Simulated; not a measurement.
System: TiClO, space group P1, 6 atoms in the cell, a distorted cell.

```cif
data_structure
_symmetry_space_group_name_H-M 'P 1'
_symmetry_Int_Tables_number 1
_cell_length_a 3.8989
_cell_length_b 3.4345
_cell_length_c 8.4862
_cell_angle_alpha 90.836
_cell_angle_beta 88.657
_cell_angle_gamma 89.141
_cell_volume 113.58
loop_
_atom_site_label
_atom_site_type_symbol
_atom_site_fract_x
_atom_site_fract_y
_atom_site_fract_z
_atom_site_occupancy
Ti1 Ti 0.99975 0.46978 0.11486 1
Ti2 Ti 0.51478 0.96562 0.87851 1
Cl1 Cl 0.97891 0.00342 0.29656 1
Cl2 Cl 0.42684 0.49543 0.70895 1
O1 O 0.96431 0.98671 0.94674 1
O2 O 0.48761 0.54287 0.05387 1
```

Computed with an electronic-structure code: DFT with r2SCAN, PAW plane waves, Ueff = 6.05 eV on Ti d, spin-polarised, 5×5×2 k mesh, Methfessel-Paxton smearing of 0.019 eV.

Predict the main features of the density of states.

There is a gap; over the k points computed it is 4.52 eV. By projected weight, the top eV of the valence band is O (50 %), Ti (30 %) and Cl (20 %); the bottom eV of the conduction band is Ti almost alone. The two spin channels differ: the cell has a net moment of 2.0 μB, with spin up in the majority.

The atoms aren't at rest in this cell (largest force 4.1 eV/Å), so the relaxed material can differ. The cell is at 8 GPa in this functional.

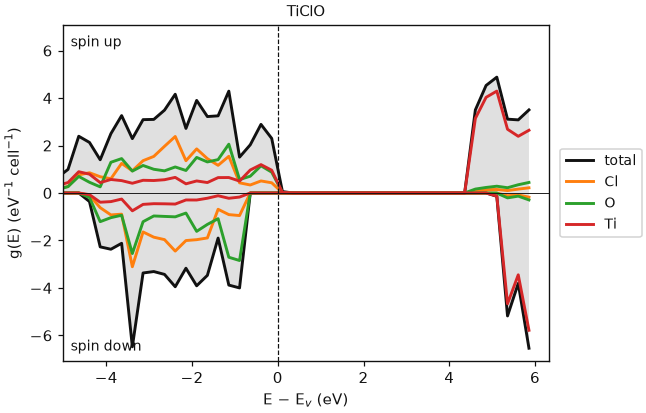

Density of states. Energies are counted from the top of the valence band. The partial curves are projected on Löwdin-orthogonalised atomic shells. Spin-down states are drawn negative.

The run behind this (6 atoms in its input) took 2.1 min (wall time) on one thread (processor not recorded). The program was a development build.
